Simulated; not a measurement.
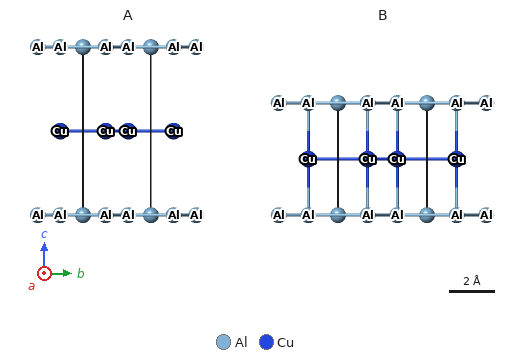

Two geometries of crystalline Al3Cu2 (a generated structure, set up in P6/mmm) (coarse preliminary run), drawn at one scale. One is the start of a relaxation, the other its converged end. A ball-and-stick model of the cell of the calculation, seen along the a axis.

Method: DFT PBE, scalar-relativistic, plane waves, PAW. Settings: plane-wave cutoff 420 eV; k-point mesh 6 × 6 × 2; occupations gaussian; smearing width 0.1 eV; no spin polarisation; cell and atoms relaxed; force threshold 0.04 eV/Å; at most 70 steps.

Question: Which geometry has the lower energy?

Answer: Structure B is the relaxed one. No atom moves by more than 0.005 Å relative to the cell. Cell: a = b 3.491 → 4.573 Å (+31.0 %), c 7.481 → 4.991 Å (−33.3 %). Volume +14.5 %. Among the contacts that change: Al–Cu 3.741 → 2.495 Å, Cu–Cu 2.015 → 2.640 Å, Al–Al 2.015 → 2.640 Å. New bonds form: Al–Cu (3.74 → 2.50 Å). The space group stays P6/mmm (No. 191). After 15 accepted moves (17 points after the start) the energy has fallen by 16.920 eV per cell of the calculation. All forces vanish by symmetry, so only the cell relaxes. Pressure: 94.96 GPa at the start and −0.07 GPa at the end. The SCF was repeated twice at an unchanged geometry on a basis and grid sized afresh for the cell, which shifted the energy by 0.605 eV per cell of the calculation at most.

Limits of the set-up: the k-point mesh is coarse for a cell with partly filled bands.

Cost: the PBE cell relaxation behind this (5 atoms in its input) took 32 s on one thread of Intel Xeon Platinum 8488C (Sapphire Rapids), with a peak memory of 0.43 GiB. The command was `dft run input.yaml --threads 1 --pin off --max-ram 2560MiB --backend cpu --events-out ev --progress --plain --runs-dir out`. The host was shared, and the program was a development build.
